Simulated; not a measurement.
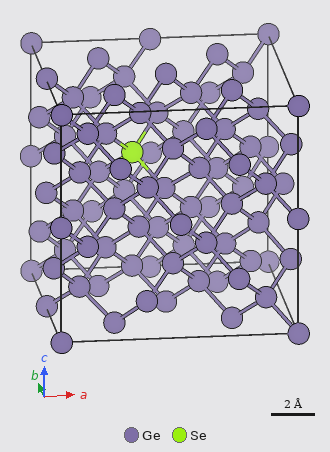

This is the input geometry for a relaxation of a defect cell of composition Ge₆₃Se (cell charge +2). A ball-and-stick model of the cell of the calculation (origin shifted), seen from a free direction.

Computed with DFT, PBEsol, PAW, plane waves.

(plane-wave cutoff 420 eV; k-point mesh 1 × 1 × 1; mesh shifted by (0.25, 0.25, 0.25); collinear spin; atoms relaxed in a fixed cell; force threshold 0.03 eV/Å; at most 80 steps)

```
Ge Se
1.0
    11.35118    0.00000    0.00000
     0.00000   11.35118    0.00000
     0.00000    0.00000   11.35118
Ge Se
63 1
Cartesian
  0.0228 11.3444 11.3407
  0.0040 11.3071 5.6639
  0.0150 5.6652 0.0015
  0.0008 5.6852 5.6961
  5.6643 11.3344 0.0188
  5.7042 0.0095 5.6874
  5.6815 5.6982 11.3425
  1.3912 1.4522 1.3737
  1.4126 1.4311 7.1095
  1.4379 7.0741 1.4300
  1.4167 7.0790 7.1281
  7.0917 1.4024 1.4123
  7.1019 1.4435 7.1157
  7.0979 7.0822 1.4119
  7.0735 7.0997 7.1173
  2.7919 2.8286 11.3176
  2.8144 2.8372 5.6593
  2.8251 8.4982 11.3502
  2.8293 8.5020 5.6873
  8.5196 2.8570 0.0020
  8.5462 2.8364 5.6532
  8.5210 8.5303 0.0055
  8.4995 8.4928 5.6887
  4.2261 4.2520 1.4220
  4.2556 4.2791 7.0813
  4.2985 9.9002 1.4275
  4.2282 9.9224 7.1134
  9.9550 4.2234 1.3838
  9.9356 4.2523 7.0857
  9.9013 9.9256 1.4088
  9.9307 9.9225 7.1046
  2.8352 0.0251 2.8364
  2.8305 11.3131 8.4983
  2.8521 5.6925 2.8529
  2.8487 5.7012 8.4935
  8.5036 11.3339 2.8252
  8.5186 11.3465 8.4986
  8.5026 5.6967 2.8011
  8.5096 5.6977 8.4946
  4.2882 1.4208 4.2498
  4.2931 1.4432 9.8984
  4.2683 7.1118 4.2803
  4.2406 7.0884 9.9443
  9.9121 1.3663 4.2823
  9.9201 1.3833 9.9297
  9.9362 7.1033 4.2360
  9.9468 7.1047 9.9162
  0.0184 2.8017 2.8324
  0.0022 2.8322 8.4895
  0.0002 8.4817 2.8000
  11.3510 8.4814 8.5088
  5.6371 2.8380 2.8421
  5.7018 2.8174 8.5136
  5.6661 8.5235 2.8440
  5.6657 8.5332 8.5274
  1.3903 4.2820 4.2393
  1.4190 4.2490 9.9451
  1.3852 9.9592 4.2730
  1.4067 9.9410 9.9087
  7.0495 4.2806 4.2542
  7.1242 4.2614 9.9470
  7.1210 9.9189 4.2265
  7.0803 9.8896 9.9066
  5.6936 5.6787 5.6550
```

> Where does the relaxation end?

The largest move is that of Ge60, 0.17 Å roughly along [1 −1 −1]. Largest moves by element: Ge 0.17 Å, Se 0.05 Å. The lattice vectors keep their values. Among the contacts that change: Ge60–Se64 2.399 → 2.605 Å, Ge42–Se64 2.444 → 2.612 Å, Ge25–Se64 2.462 → 2.616 Å, Ge15–Se64 2.462 → 2.574 Å. Among the angles between lasting bonds that change: Ge44–Ge21–Ge60 111.7° → 105.1°, Ge10–Ge34–Ge42 110.2° → 104.1°, Ge26–Ge54–Ge42 110.5° → 104.9°. After 3 geometry steps the energy has fallen by 0.967 eV per cell of the calculation. Largest force component: 1.3 eV/Å at the start, 0.017 eV/Å at the end. The program noted that the starting moments weren't kept.

After the run, drawn alike:

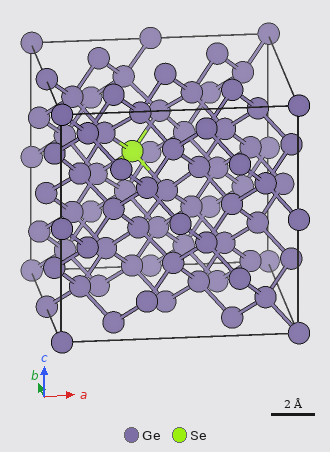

Limits of the set-up: the cell is charged, on a uniform background, and energies carry no finite-size correction.

The PBEsol relaxation behind this (64 atoms in its input) needed 13 s on one NVIDIA GB300 GPU, with 8 threads of Arm Neoverse V2. Launch command: `dft run in.yaml --threads 8 --pin off --max-ram 118750MiB --runs-dir r --events-out ev --progress --plain --backend cuda --devices 0,`. The host was shared, and the program was a development build.
